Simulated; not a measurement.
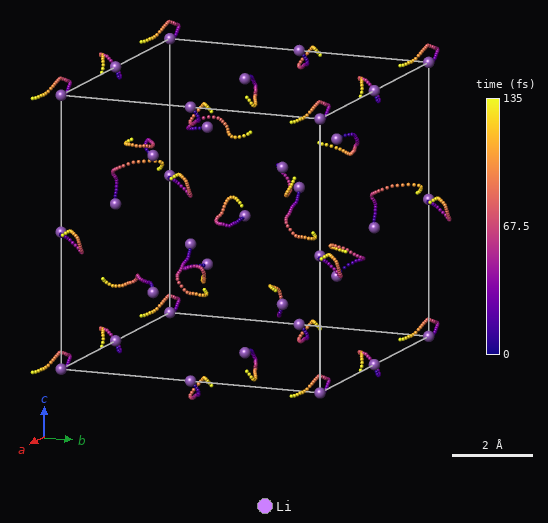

A Born-Oppenheimer molecular dynamics run of a 16-atom cell of Li, 135 fs long. The cell was cut from the bcc crystal. Dots mark each atom's position at evenly spaced times, coloured by time; spheres stand at the starting positions. Seen slightly off an axis in the simulation cell.

Computed with DFT PBEsol, scalar-relativistic, plane waves, PAW. Run with plane-wave cutoff 420 eV; k-point mesh 3 × 3 × 3; Fermi-Dirac smearing 0.16 eV; low-accuracy preset; volume 1.05 times that of the reference crystal; Langevin thermostat (NVT); set temperature 1800 K; time step 1.5 fs; friction 0.005 per fs.

Q: What do the traces tell about the motion?

A: In the second half of the run the atoms are, in the root-mean-square, this far from where they began (common drift taken out): Li 0.85 Å. Against the typical shortest distance between atoms in the first frame, about 3.1 Å these are large excursions, but over 135 fs one can't yet tell strong vibration from the start of diffusion. The mean temperature in the second half is 950 K (standard deviation 124 K). That is still far from the set 1800 K: the thermostat hasn't settled it within this run. The potential energy is still drifting at the end, so the run hasn't reached equilibrium. The potential energy in the second half lies on average 164 meV per atom above the first frame.

Limits of the set-up: the program's low-accuracy preset was used.

Run time: the PBEsol dynamics run behind this (16 atoms in its input) took 12 min of wall time on one thread of Intel Xeon Platinum 8488C (Sapphire Rapids), with a peak memory of 0.66 GiB. Command: `dft run input.yaml --threads 1 --pin off --max-ram 3072MiB --backend cpu --events-out ev --progress --plain --runs-dir out`. The host was shared, and the program was a development build.
